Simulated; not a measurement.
# Mg$_{2}$Ge: single-point calculation (part 2 of 2)

The same run, continued: Mg$_{2}$Ge (Fm-3m, 3 atoms in the cell); DFT, r2SCAN with spin-orbit coupling, plane waves, PAW; cutoff 500 eV, 8×8×8 k-mesh, Fermi–Dirac smearing of 0.02 eV. The structure was built on a prototype by a generator. The geometry comes from this level: r2SCAN (a point of a series of strains).

Geometry of the input (Å; fractional positions):
```
0.0000  3.1831  3.1831
3.1831  0.0000  3.1831
3.1831  3.1831  0.0000
Ge 0.0000  0.0000  0.0000
Mg 0.2500  0.2500  0.2500
Mg 0.7500  0.7500  0.7500
```

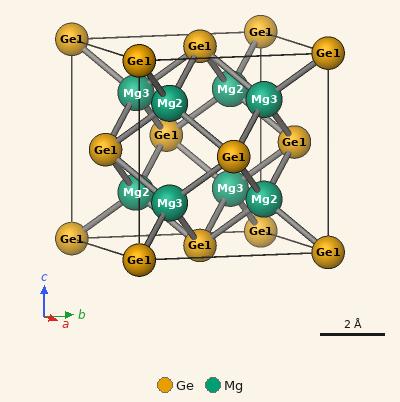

**Figure 1.** The structure (ball-and-stick view of the cell 4 times as large as that of the calculation, set on its symmetry axes, seen slightly off an axis; atoms are numbered from 1 in the order of the input). An atom can appear more than once, as a periodic image.

### File rho_z.tsv, continued
```
1.000352	8.191883e-1	0.000000e0	0.000000e0	0.000000e0	0.000000e0
1.125396	8.574601e-1	0.000000e0	0.000000e0	0.000000e0	0.000000e0
1.250440	7.861483e-1	0.000000e0	0.000000e0	0.000000e0	0.000000e0
1.375484	6.273588e-1	0.000000e0	0.000000e0	0.000000e0	0.000000e0
1.500528	4.372980e-1	0.000000e0	0.000000e0	0.000000e0	0.000000e0
1.625572	2.729769e-1	0.000000e0	0.000000e0	0.000000e0	0.000000e0
1.750616	1.642533e-1	0.000000e0	0.000000e0	0.000000e0	0.000000e0
1.875660	1.084958e-1	0.000000e0	0.000000e0	0.000000e0	0.000000e0
2.000704	8.577396e-2	0.000000e0	0.000000e0	0.000000e0	0.000000e0
2.125748	7.774357e-2	0.000000e0	0.000000e0	0.000000e0	0.000000e0
2.250792	7.569355e-2	0.000000e0	0.000000e0	0.000000e0	0.000000e0
2.375836	7.774357e-2	0.000000e0	0.000000e0	0.000000e0	0.000000e0
2.500881	8.577396e-2	0.000000e0	0.000000e0	0.000000e0	0.000000e0
2.625925	1.084958e-1	0.000000e0	0.000000e0	0.000000e0	0.000000e0
2.750969	1.642533e-1	0.000000e0	0.000000e0	0.000000e0	0.000000e0
2.876013	2.729769e-1	0.000000e0	0.000000e0	0.000000e0	0.000000e0
3.001057	4.372980e-1	0.000000e0	0.000000e0	0.000000e0	0.000000e0
3.126101	6.273588e-1	0.000000e0	0.000000e0	0.000000e0	0.000000e0
3.251145	7.861483e-1	0.000000e0	0.000000e0	0.000000e0	0.000000e0
3.376189	8.574601e-1	0.000000e0	0.000000e0	0.000000e0	0.000000e0
3.501233	8.191883e-1	0.000000e0	0.000000e0	0.000000e0	0.000000e0
3.626277	6.977340e-1	0.000000e0	0.000000e0	0.000000e0	0.000000e0
3.751321	5.545415e-1	0.000000e0	0.000000e0	0.000000e0	0.000000e0
3.876365	4.585939e-1	0.000000e0	0.000000e0	0.000000e0	0.000000e0
4.001409	4.634124e-1	0.000000e0	0.000000e0	0.000000e0	0.000000e0
4.126453	5.926638e-1	0.000000e0	0.000000e0	0.000000e0	0.000000e0
4.251497	8.206164e-1	0.000000e0	0.000000e0	0.000000e0	0.000000e0
4.376541	1.050923e0	0.000000e0	0.000000e0	0.000000e0	0.000000e0
```

### File v_z.tsv
```
# z_ang	v_es[eV]	v_tot[eV]	b_x[eV]	b_y[eV]	b_z[eV]
# format = dft-planar-average/11
# xc	r2scan
# density_cutoff_ev	2000
# datasets	Ge=:simpson_from_first_knot:soft:shift=0	Mg=:simpson_from_first_knot:soft:shift=0
# lattice	0.000000000	3.183101237	3.183101237
# lattice	3.183101237	0.000000000	3.183101237
# lattice	3.183101237	3.183101237	0.000000000
# sites	3
# site	32	0.000000000	0.000000000	0.000000000
# site	12	1.591550619	1.591550619	1.591550619
# site	12	4.774651856	4.774651856	4.774651856
0.000000	8.962454e-1	-9.747908e0	0.000000e0	0.000000e0	0.000000e0
0.125044	9.232352e-1	-9.682738e0	0.000000e0	0.000000e0	0.000000e0
0.250088	9.653431e-1	-9.580949e0	0.000000e0	0.000000e0	0.000000e0
0.375132	9.473016e-1	-9.550478e0	0.000000e0	0.000000e0	0.000000e0
0.500176	8.297575e-1	-9.599635e0	0.000000e0	0.000000e0	0.000000e0
0.625220	6.462313e-1	-9.702034e0	0.000000e0	0.000000e0	0.000000e0
0.750264	4.971464e-1	-9.733557e0	0.000000e0	0.000000e0	0.000000e0
0.875308	4.987231e-1	-9.520888e0	0.000000e0	0.000000e0	0.000000e0
1.000352	7.126076e-1	-9.015476e0	0.000000e0	0.000000e0	0.000000e0
1.125396	1.128565e0	-8.283819e0	0.000000e0	0.000000e0	0.000000e0
1.250440	1.722393e0	-7.377291e0	0.000000e0	0.000000e0	0.000000e0
1.375484	2.499792e0	-6.275006e0	0.000000e0	0.000000e0	0.000000e0
1.500528	3.428657e0	-4.991746e0	0.000000e0	0.000000e0	0.000000e0
1.625572	4.404474e0	-3.629337e0	0.000000e0	0.000000e0	0.000000e0
1.750616	5.300002e0	-2.340229e0	0.000000e0	0.000000e0	0.000000e0
1.875660	6.007672e0	-1.325125e0	0.000000e0	0.000000e0	0.000000e0
2.000704	6.474713e0	-6.627170e-1	0.000000e0	0.000000e0	0.000000e0
2.125748	6.714367e0	-2.546801e-1	0.000000e0	0.000000e0	0.000000e0
2.250792	6.783546e0	-9.679595e-2	0.000000e0	0.000000e0	0.000000e0
2.375836	6.714367e0	-2.546801e-1	0.000000e0	0.000000e0	0.000000e0
2.500881	6.474713e0	-6.627170e-1	0.000000e0	0.000000e0	0.000000e0
2.625925	6.007672e0	-1.325125e0	0.000000e0	0.000000e0	0.000000e0
2.750969	5.300002e0	-2.340229e0	0.000000e0	0.000000e0	0.000000e0
2.876013	4.404474e0	-3.629337e0	0.000000e0	0.000000e0	0.000000e0
3.001057	3.428657e0	-4.991746e0	0.000000e0	0.000000e0	0.000000e0
3.126101	2.499792e0	-6.275006e0	0.000000e0	0.000000e0	0.000000e0
3.251145	1.722393e0	-7.377291e0	0.000000e0	0.000000e0	0.000000e0
3.376189	1.128565e0	-8.283819e0	0.000000e0	0.000000e0	0.000000e0
3.501233	7.126076e-1	-9.015476e0	0.000000e0	0.000000e0	0.000000e0
3.626277	4.987231e-1	-9.520888e0	0.000000e0	0.000000e0	0.000000e0
3.751321	4.971464e-1	-9.733557e0	0.000000e0	0.000000e0	0.000000e0
3.876365	6.462313e-1	-9.702034e0	0.000000e0	0.000000e0	0.000000e0
4.001409	8.297575e-1	-9.599635e0	0.000000e0	0.000000e0	0.000000e0
4.126453	9.473016e-1	-9.550478e0	0.000000e0	0.000000e0	0.000000e0
4.251497	9.653431e-1	-9.580949e0	0.000000e0	0.000000e0	0.000000e0
4.376541	9.232352e-1	-9.682738e0	0.000000e0	0.000000e0	0.000000e0
```

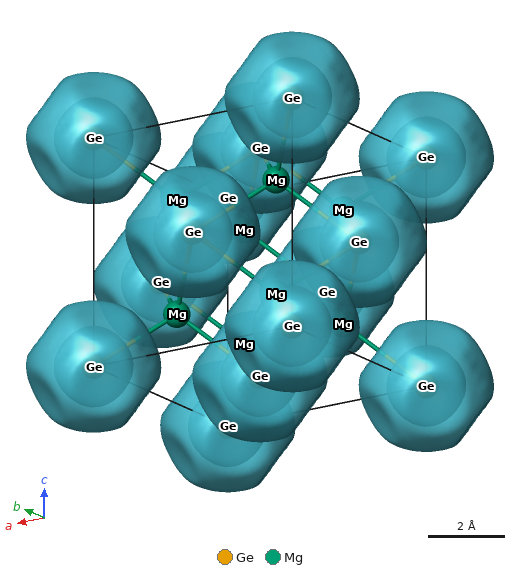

**Figure 2.** Isosurface of the electron localisation function at 0.55 (cyan), seen at an oblique angle. Only the valence region is drawn (cores and ρ < 0.01 e/Å³ removed). Sticks mark near contacts. The outline is the cell set on symmetry axes. Along the contacts the grid gives the following. Mg–Ge (2.76 Å): the ELF is about 0.75 at the midpoint. The plotted fields are those of the smooth pseudo-waves, so they aren't physical inside the PAW spheres.

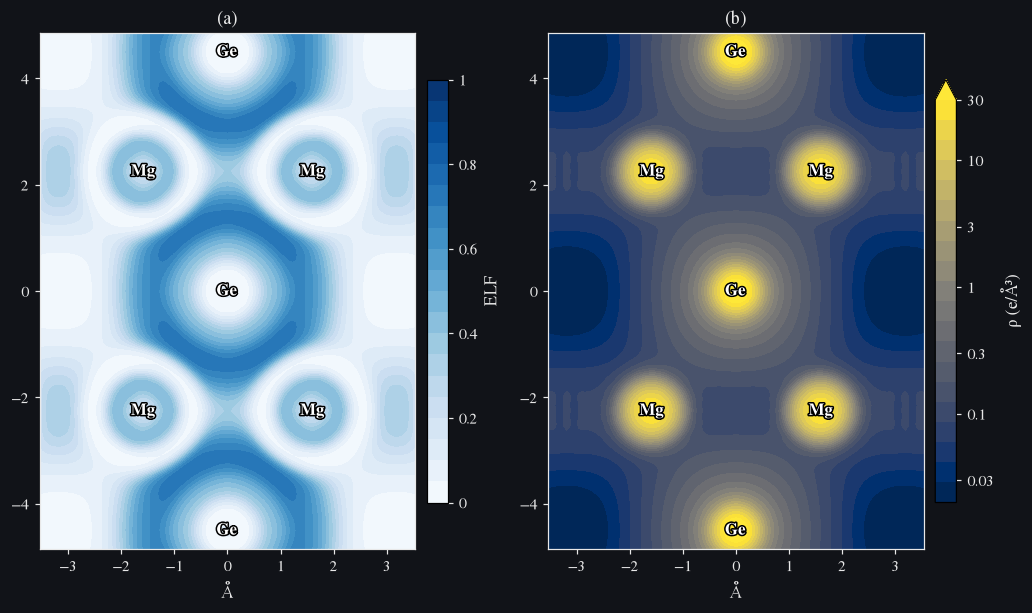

**Figure 3.** (a) electron localisation function; (b) valence electron density on the (011) plane of the conventional cell. Mg–Ge (2.76 Å): ρ is about 0.23 e/Å³ halfway; the ELF is about 0.75 at the midpoint. Away from the nuclei the density in this plane falls to 0.01 e/Å³ at its lowest.

### Results in brief

```json
{"quantity": "outcome", "value": "converged"}
{"quantity": "space group (tolerance 0.01 Å)", "value": "Fm-3m (225)"}
{"quantity": "electrons treated", "value": "34"}
{"quantity": "free energy", "value": "−8153.8856 eV"}
{"quantity": "Fermi energy", "value": "7.096 eV"}
{"quantity": "band gap", "value": "0.38 eV"}
{"quantity": "net moment of the cell", "value": "0.00 μB"}
{"quantity": "integrated absolute moment", "value": "0.00 μB"}
{"quantity": "pressure", "value": "0.01 GPa"}
{"quantity": "largest force (length of the vector)", "value": "under 0.001 eV/Å"}
{"quantity": "wall time", "value": "6.4 s (CPU time 9.6 s)"}
{"quantity": "peak memory", "value": "1.2 GiB"}
```

Hardware: one NVIDIA H100 GPU, with 2 threads of AMD EPYC 7R13 (Zen 3). The host was shared with other jobs. The program was a development build.
